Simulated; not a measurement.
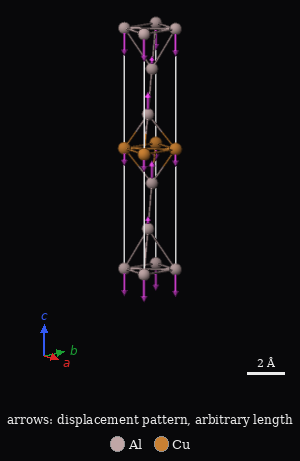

One vibrational mode of solid Al5Cu (a generated structure) at the zone centre. The pink arrows are the displacements of the atoms (eigenvector over the root of the mass), of arbitrary overall length and sign. Style: ball-and-stick. Shown: the cell of the calculation, slightly off an axis.

Theory: DFT PBE, scalar-relativistic, plane waves, PAW.

Input file:
```yaml
crystal:
  lattice:
    - [2.8461422726, -2.89e-08, 0.0]
    - [-1.4230711113, 2.4648315253, 0.0]
    - [0.0, 0.0, 13.3654787207]
  atoms:
    - { symbol: Al, position: [0.0, 0.0, 0.0] }
    - { symbol: Al, position: [0.3333333333, 0.6666666667, 0.8249519351] }
    - { symbol: Al, position: [0.6666666667, 0.3333333333, 0.6507888352] }
    - { symbol: Al, position: [0.3333333333, 0.6666666667, 0.3492111648] }
    - { symbol: Al, position: [0.6666666667, 0.3333333333, 0.1750480649] }
    - { symbol: Cu, position: [0.0, 0.0, 0.5] }
basis:
  ecutwfc: 420
kpoints:
  mp_grid: { grid: [18, 18, 4] }
hamiltonian:
  xc: pbe
scf:
  occupations: { method: fermi_dirac, width: 0.15 }
output:
  eigenvalues: true
phonons:
  method: dfpt
  eigenvectors: true
  qmesh: [3, 3, 1]
  temperatures: { t_max: 1000, t_step: 100 }
  qpath:
    path:
      - [[0.0, 0.0, 0.0], [0.5, 0.0, 0.0], [0.33333333, 0.33333333, 0.0], [0.0, 0.0, 0.0], [0.0, 0.0, 0.5], [0.5, 0.0, 0.5], [0.33333333, 0.33333333, 0.5], [0.0, 0.0, 0.5]]
      - [[0.5, 0.0, 0.5], [0.5, 0.0, 0.0]]
      - [[0.33333333, 0.33333333, 0.5], [0.33333333, 0.33333333, 0.0]]
    npoints: 8
```

Launched with:
```bash
dft run input.yaml --threads 4 --pin off --max-ram 8192MiB --backend cpu --events-out ev --progress --plain --runs-dir out
```

The frequencies depend somewhat on the k-mesh and the smearing.

Give the symmetry, activity and frequency of this mode.

This is the A₂u mode at 31.2 meV, optical level 8 of 10, counted from below, infrared-active by symmetry. All motion is along c; the kinetic energy is shared as Al 78 %, Cu 22 %. In this calculation the crystal has no gap, so free carriers would screen its infrared response.

Cost: the PBE phonon run behind this took 12 min (wall time) on 4 threads of Arm Neoverse V2, with a peak memory of 3.9 GiB. The host was shared, so the time is rough. The program was a development build.
